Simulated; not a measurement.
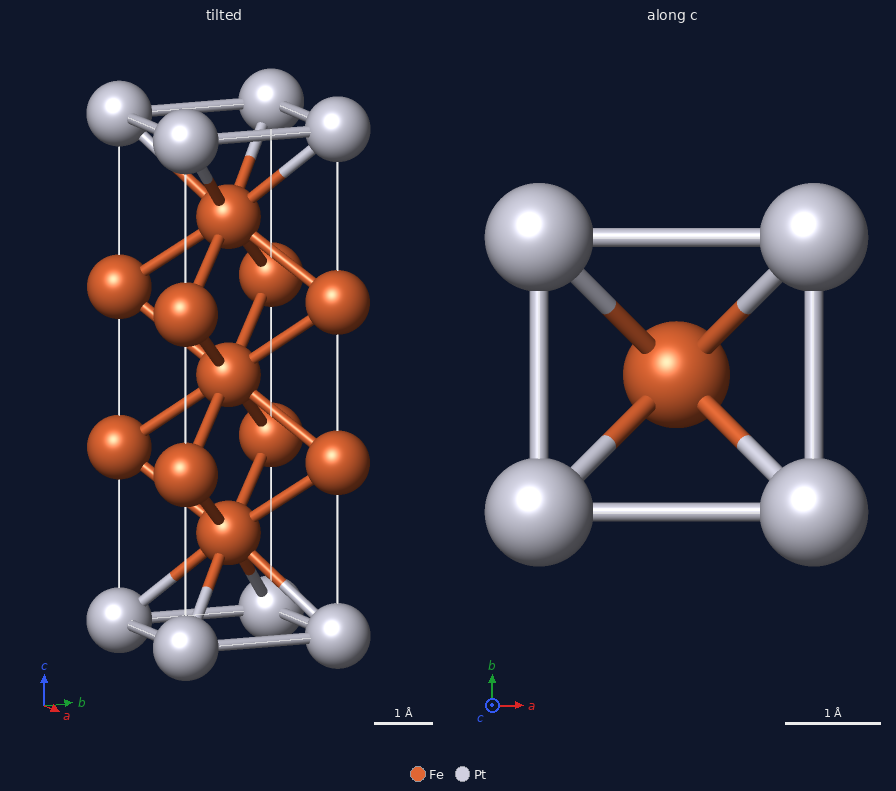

We look at a ball-and-stick model of the crystal slightly off an axis and along the c axis. The parallelepiped is the conventional unit cell. Cell: a = 2.89 Å, b = 2.89 Å, c = 8.98 Å, α = 90.00°, β = 90.00°, γ = 90.00°.

The initial geometry was a structure type filled with these elements by a generator (whether the compound takes this form wasn't checked). Earlier steps of the study, as a rule a relaxation of our own, may have changed the cell and positions, so they can lie some per cent off the listed ones. A calculation with the program used it as input.

Question: Caption:

Answer: The material is Fe5Pt. Space group: P4/mmm (No. 123). Lattice: primitive tetragonal. Content of the cell: 5 Fe, 1 Pt (Z = 1). Counting atoms within bonding range gives coordination numbers of Fe 8 and Pt 12. Some metal-metal contacts may not be counted.

Level of theory and settings: DFT PBE, scalar-relativistic, plane waves, PAW, 420 eV cutoff, 14×14×4 k-mesh, Gaussian smearing of 0.1 eV, collinear spins.

Question: Which atoms carry magnetic moments in this run, and how do they order?

Answer: The state reached is ferromagnetic. Sizes: Fe 2.5 to 2.8 μB and Pt 0.5 μB; net moment 13.5 μB in the run's cell of 6 atoms.

Question: Is the electronic structure metallic or gapped?

Answer: No gap: in this calculation bands cross the Fermi level.

Question: How are the electrons shared out in a Bader analysis?

Answer: Fe +0.01 to +0.34 e; Pt -0.73 e.

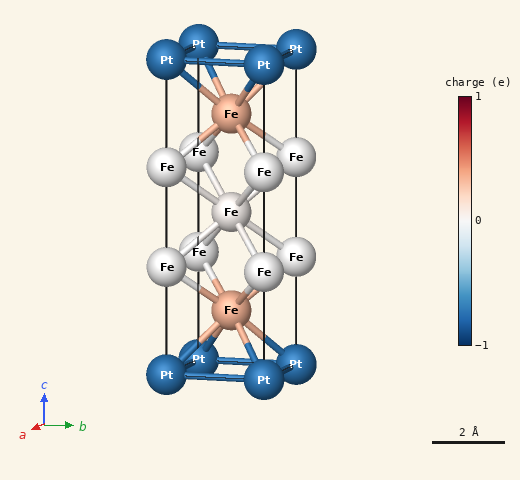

The atoms coloured by those charges. The run's cell of 6 atoms is drawn.

Question: Does the calculation find this structure at rest?

Answer: Yes. All forces vanish to within 0.01 eV/Å. The pressure is 0.0 GPa, close to zero.

Timing: the run behind this (6 atoms in its input, 2 SCF iterations) needed 6 min of wall time on one thread of Intel Xeon at 2.5 GHz (Skylake/Cascade Lake), with a peak memory of 0.93 GiB. Command: `dft run input.yaml --threads 1 --pin off --max-ram 2560MiB --backend cpu --events-out ev --progress --plain --runs-dir out`. The host was shared, and the program was a development build.
